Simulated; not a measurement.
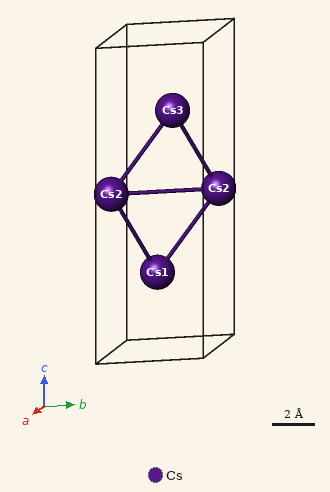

Figure 1. The structure of the first run (ball-and-stick view of the cell of the calculation, with the vacuum cut short, seen slightly off an axis; atoms are numbered from 1 in the order of the input). An atom can appear more than once, as a periodic image. Near neighbours in the periodic cell (some may lie outside the picture): Cs has 9 Cs at 5.39 Å; Cs has 12 Cs at 5.39 Å.

**Two runs on Cs**

System: Cs (slab, 3 atoms in the cell).
Method of the first run: DFT, PBEsol, all-electron LAPW, scalar-relativistic, no spin polarisation.

Text and figures count atoms from 1; the logs count them from 0 in places.

**Input file, the first run**
```yaml
crystal:
  lattice:
    - [5.3854783536, 0.0, 0.0]
    - [-2.6927391768, 4.6639610658, 0.0]
    - [0.0, 0.0, 28.7944]
  atoms:
    - { symbol: Cs, position: [0.1666666667, 0.3333333333, 0.3472888944] }
    - { symbol: Cs, position: [0.5, 1.0, 0.4999999995] }
    - { symbol: Cs, position: [0.8333333333, 0.6666666667, 0.6527111056] }
kpoints:
  mp_grid: { grid: [7, 7, 1] }
scf:
  occupations: { method: fermi_dirac, width: 0.1 }
hamiltonian:
  xc: pbesol
  pseudopotentials: { kind: all_electron, lapw: { basis_error: 0.001 } }
output:
  forces: true
  stress: true
  eigenvalues: true
relax:
  f_tol: 0.01
  max_steps: 12
efield:
  axis: 3
  amplitude: 0
  dipole_correction: true
```

Command:
```bash
dft run input.yaml --threads 1 --pin off --max-ram 3584MiB --backend cpu --events-out ev --progress --plain --runs-dir out
```

Hardware: 1 thread of Intel Xeon (Sapphire Rapids), 32 GiB of memory available, shared host.

**Output, shortened to warnings, some set-up lines, iterations and results (the first run)**
```
Basis set: ecut = 46.65788929976829 eV, 471 PW (Γ), exchange–correlation at level 2
Symmetry: 6 space group operations
k-points: 8 of 49 (time reversal used)
Initial density: superposition of atomic densities (neutral atoms: chi_scale 0, normalization atom)
[...]
SCF iter   1: F=—  HF=-635401.786294 eV  |F-HF|=—  |Δ(HF+E_count)|=         —  Δρ=1.68e-3  dr2=9.23e-1  ethr=1.62e-3  p=0.000 e·Å  D=2.12e-14 V/Å  ΔV_dip=-0.00 eV  …
SCF iter   2: F=—  HF=-635401.696478 eV  |F-HF|=—  |Δ(HF+E_count)|=   8.98e-2  Δρ=1.44e-3  dr2=2.61e-1  ethr=1.62e-3  p=0.000 e·Å  D=9.69e-11 V/Å  ΔV_dip=-0.00 eV  …
SCF iter   3: F=—  HF=-635401.669962 eV  |F-HF|=—  |Δ(HF+E_count)|=   2.65e-2  Δρ=4.05e-4  dr2=4.67e-2  ethr=4.58e-4  p=0.000 e·Å  D=3.81e-10 V/Å  ΔV_dip=-0.00 eV  …
SCF iter   4: F=—  HF=-635401.661565 eV  |F-HF|=—  |Δ(HF+E_count)|=         —  Δρ=1.33e-4  dr2=1.42e-3  ethr=2.50e-6  p=-0.000 e·Å  D=-1.96e-9 V/Å  ΔV_dip=0.00 eV  …
SCF iter   5: F=—  HF=-635401.661826 eV  |F-HF|=—  |Δ(HF+E_count)|=   2.61e-4  Δρ=4.90e-5  dr2=1.42e-4  ethr=2.50e-6  p=0.000 e·Å  D=8.58e-10 V/Å  ΔV_dip=-0.00 eV  …
SCF iter   6: F=—  HF=-635401.661890 eV  |F-HF|=—  |Δ(HF+E_count)|=   6.40e-5  Δρ=1.88e-5  dr2=2.41e-5  ethr=2.50e-7  p=0.000 e·Å  D=1.17e-9 V/Å  ΔV_dip=-0.00 eV  …
SCF iter   7: F=—  HF=-635401.661897 eV  |F-HF|=—  |Δ(HF+E_count)|=   6.91e-6  Δρ=7.60e-6  dr2=7.34e-6  ethr=4.23e-8  p=-0.000 e·Å  D=-1.10e-9 V/Å  ΔV_dip=0.00 eV  …
SCF iter   8: F=-635401.661898 eV  HF=-635401.661898 eV  |F-HF|=6.65e-8  |Δ(HF+E_count)|=   9.39e-7  Δρ=2.75e-6  dr2=3.66e-7  ethr=1.29e-8  p=0.000 e·Å  D=5.75e-12 V/Å  …
SCF 1 converged in 8 iterations: F = -635401.661898 eV  dr2 = 3.66e-7
relax step   1: F+E_penalty+E_count = -635401.66189826 eV  Δ(F+E_penalty+E_count) = +0.000e0 eV  max|allowed force component| = 8.781e-3 eV/Å  Δτ_max = 0.0000 Å  (8 SCF …
SCF iter   1: F=—  HF=-635401.661897 eV  |F-HF|=—  |Δ(HF+E_count)|=         —  Δρ=2.64e-6  dr2=3.60e-7  ethr=6.32e-10  p=0.000 e·Å  D=5.74e-12 V/Å  ΔV_dip=-0.00 eV  …
SCF iter   2: F=-635401.661898 eV  HF=-635401.661898 eV  |F-HF|=2.44e-9  |Δ(HF+E_count)|=   1.52e-6  Δρ=9.12e-7  dr2=2.27e-8  ethr=3.99e-11  p=-0.000 e·Å  D=-3.28e-10 V/Å  …
SCF 2 converged in 2 iterations: F = -635401.661898 eV  dr2 = 2.27e-8
relax step   2: F+E_penalty+E_count = -635401.66189841 eV  Δ(F+E_penalty+E_count) = -1.480e-7 eV  max|allowed force component| = 8.859e-3 eV/Å  Δτ_max = 0.0000 Å  (2 SCF …
SCF converged after 2 iterations
Free energy (F): -635401.661898 eV
Harris-Foulkes:  -635401.661898 eV  (|F-HF|=2.44e-9)
Internal energy: -635401.544344 eV  (E = F + TS)
E sigma→0 (E₀):  -635401.603121 eV
Entropy (-TS):   -0.117554 eV (-39.185 meV/atom)
Fermi energy:    0.492396 eV
Dipole field:    D = -0.000000 V/Å  (p = -0.000000 e·Å, saw-weighted, corrected)
Work function:   Φ+ = 2.1234 eV   Φ− = 2.1235 eV
Levels:          The Fermi level and band energies are counted from a zero that moves with the ramp; work functions are not
--- Per-component energies (eV) ---
  E_band       = -2449.065001
  E_kinetic    = 675429.395667
  E_xc         = -15461.075758
  E_efield     = 0.000000  (sawtooth field / dipole correction)
  E_electrostatic = -1295369.864253  (all electrons and nuclei)
  E_smearing   = -0.117554  (= −TS)
  E_closure    = 0.000000  (closes the sum)
  E_atoms      = -635399.044642  (free atoms, spherical and without spin; not in F)
  Σ components = -635401.661898   (vs F -635401.661898, Δ=0.00e0)
  Basis errors (estimates in eV, not in F): energy 3.1e-4 per atom: plane waves 2.9e-4 (1.7e-4 summed), levels above the bands 1.4e-9, relativity 3.3e-9, radial functions 2.1e-5, core shells 3.9e-9; eigenvalues (radial functions only) 4.7e-7; not estimated: angular momenta, meshes, grids; target …
--- Forces (eV/Å), atoms counted from 1 ---
  atom   1  Cs    -0.00000000     0.00000000     0.00885922
  atom   2  Cs     0.00000000    -0.00000000     0.00000000
  atom   3  Cs     0.00000000    -0.00000000    -0.00885922
  max |Σ_I F_I| component: 4.54e-9 eV/Å
--- Stress (GPa, compression-positive) ---
       -0.028488      -0.000000       0.000000
       -0.000000      -0.028488      -0.000000
        0.000000      -0.000000      -0.016982
  P = ⅓ Tr σ = -0.0247 GPa (-0.247 kbar)
--- Relaxed structure (2 steps of the walk, 2 accepted, 0 SCFs on fresh bases) ---
  F+E_penalty+E_count = -635401.66189841 eV   max|allowed force component| = 8.859e-3 eV/Å
  atoms:
    - { symbol: Cs, position: [0.1666666666666667, 0.33333333333333337, 0.34728889439999994] }
    - { symbol: Cs, position: [0.5000000000000001, 1.0000000000000002, 0.49999999949999996] }
    - { symbol: Cs, position: [0.8333333333333336, 0.6666666666666667, 0.6527111056] }
```

The input of the second run differs as follows (lines with − go, lines with + come):
```diff
-  xc: pbesol
+  xc: pbe
```

How does the second run compare with the first run?

The total energies belong to different methods, so their difference says nothing on which is more stable or more accurate. The functional changes from PBEsol to PBE. The SCF takes 25 iterations over all geometry steps against 10. On the same kind of shared host the second run took about 2.5 times as long.

**Output, shortened to warnings, some set-up lines, iterations and results (the second run)**
```
Basis set: ecut = 46.71136806587395 eV, 471 PW (Γ), exchange–correlation at level 2
Symmetry: 6 space group operations
k-points: 8 of 49 (time reversal used)
Initial density: superposition of atomic densities (neutral atoms: chi_scale 0, normalization atom)
[...]
SCF iter   1: F=—  HF=-635656.628749 eV  |F-HF|=—  |Δ(HF+E_count)|=         —  Δρ=1.64e-3  dr2=8.79e-1  ethr=1.54e-3  p=0.000 e·Å  D=5.09e-15 V/Å  ΔV_dip=-0.00 eV  …
SCF iter   2: F=—  HF=-635656.543411 eV  |F-HF|=—  |Δ(HF+E_count)|=   8.53e-2  Δρ=1.41e-3  dr2=2.69e-1  ethr=1.54e-3  p=0.000 e·Å  D=3.89e-12 V/Å  ΔV_dip=-0.00 eV  …
SCF iter   3: F=—  HF=-635656.521895 eV  |F-HF|=—  |Δ(HF+E_count)|=   2.15e-2  Δρ=3.93e-4  dr2=4.30e-2  ethr=4.72e-4  p=0.000 e·Å  D=6.57e-11 V/Å  ΔV_dip=-0.00 eV  …
SCF iter   4: F=—  HF=-635656.515619 eV  |F-HF|=—  |Δ(HF+E_count)|=         —  Δρ=1.38e-4  dr2=1.53e-3  ethr=2.68e-6  p=-0.000 e·Å  D=-3.24e-8 V/Å  ΔV_dip=0.00 eV  …
SCF iter   5: F=—  HF=-635656.516021 eV  |F-HF|=—  |Δ(HF+E_count)|=   4.02e-4  Δρ=4.96e-5  dr2=1.56e-4  ethr=2.68e-6  p=0.000 e·Å  D=7.73e-8 V/Å  ΔV_dip=-0.00 eV  …
[... 23 lines ...]
SCF iter   4: F=—  HF=-635656.517633 eV  |F-HF|=—  |Δ(HF+E_count)|=   8.54e-7  Δρ=3.36e-6  dr2=2.05e-6  ethr=2.16e-8  p=-0.000 e·Å  D=-1.56e-8 V/Å  ΔV_dip=0.00 eV  …
SCF iter   5: F=—  HF=-635656.517633 eV  |F-HF|=—  |Δ(HF+E_count)|=   4.20e-8  Δρ=1.02e-6  dr2=1.14e-7  ethr=3.60e-9  p=-0.000 e·Å  D=-1.22e-8 V/Å  ΔV_dip=0.00 eV  …
SCF iter   6: F=-635656.517633 eV  HF=-635656.517633 eV  |F-HF|=8.15e-10  |Δ(HF+E_count)|=   1.82e-8  Δρ=2.45e-7  dr2=2.07e-9  ethr=2.01e-10  p=-0.000 e·Å  D=-4.23e-9 V/Å  …
SCF 4 converged in 6 iterations: F = -635656.517633 eV  dr2 = 2.07e-9
relax step   4: F+E_penalty+E_count = -635656.51763256 eV  Δ(F+E_penalty+E_count) = -1.337e-4 eV  max|allowed force component| = 1.844e-4 eV/Å  Δτ_max = 0.0278 Å  (6 SCF …
SCF converged after 6 iterations
Free energy (F): -635656.517633 eV
Harris-Foulkes:  -635656.517633 eV  (|F-HF|=8.15e-10)
Internal energy: -635656.399698 eV  (E = F + TS)
E sigma→0 (E₀):  -635656.458665 eV
Entropy (-TS):   -0.117935 eV (-39.312 meV/atom)
Fermi energy:    0.536497 eV
Dipole field:    D = -0.000000 V/Å  (p = -0.000000 e·Å, saw-weighted, corrected)
Work function:   Φ+ = 2.1075 eV   Φ− = 2.1076 eV
Levels:          The Fermi level and band energies are counted from a zero that moves with the ramp; work functions are not
--- Per-component energies (eV) ---
  E_band       = -2450.414251
  E_kinetic    = 675752.986163
  E_xc         = -15719.176564
  E_efield     = 0.000000  (sawtooth field / dipole correction)
  E_electrostatic = -1295690.209297  (all electrons and nuclei)
  E_smearing   = -0.117935  (= −TS)
  E_closure    = 0.000000  (closes the sum)
  E_atoms      = -635654.139495  (free atoms, spherical and without spin; not in F)
  Σ components = -635656.517633   (vs F -635656.517633, Δ=0.00e0)
  Basis errors (estimates in eV, not in F): energy 3.1e-4 per atom: plane waves 2.9e-4 (1.7e-4 summed), levels above the bands 1.6e-9, relativity 6.2e-8, radial functions 2.0e-5, core shells 3.8e-9; eigenvalues (radial functions only) 4.1e-7; not estimated: angular momenta, meshes, grids; target …
--- Forces (eV/Å), atoms counted from 1 ---
  atom   1  Cs    -0.00000000     0.00000000    -0.00018424
  atom   2  Cs    -0.00000000     0.00000000    -0.00000017
  atom   3  Cs     0.00000000    -0.00000000     0.00018442
  max |Σ_I F_I| component: 4.26e-9 eV/Å
--- Stress (GPa, compression-positive) ---
        0.033462      -0.000000       0.000000
       -0.000000       0.033462      -0.000000
        0.000000      -0.000000       0.000658
  P = ⅓ Tr σ = 0.0225 GPa (0.225 kbar)
--- Relaxed structure (4 steps of the walk, 4 accepted, 0 SCFs on fresh bases) ---
  F+E_penalty+E_count = -635656.51763256 eV   max|allowed force component| = 1.844e-4 eV/Å
  atoms:
    - { symbol: Cs, position: [0.1666666666666667, 0.33333333333333337, 0.3439775156766261] }
    - { symbol: Cs, position: [0.5000000000000001, 1.0000000000000002, 0.5000000115476982] }
    - { symbol: Cs, position: [0.8333333333333336, 0.6666666666666667, 0.6560224722756756] }
```

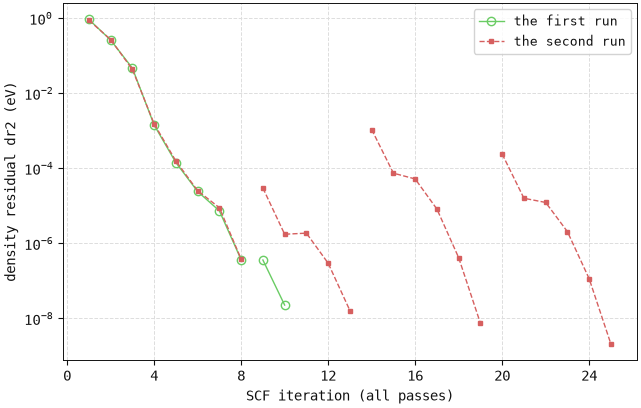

Figure 2. Convergence of the two runs: density residual dr2 against the SCF iteration. A break in a curve parts two SCF passes. The first run takes 10 iterations in all, and the second run takes 25.

**The two runs side by side**

| quantity | the first run | the second run |
| --- | --- | --- |
| outcome | converged | converged |
| free energy per atom (eV) | −211800.5540 | −211885.5059 |
| energy per atom, smearing taken to zero (eV) | −211800.5344 | −211885.4862 |
| largest force (eV/Å) | 0.009 | 0.000 |
| SCF iterations | 10 | 25 |
| irreducible k-points | 8 | 8 |
| wall time (shared host) | 7.3 s | 18 s |
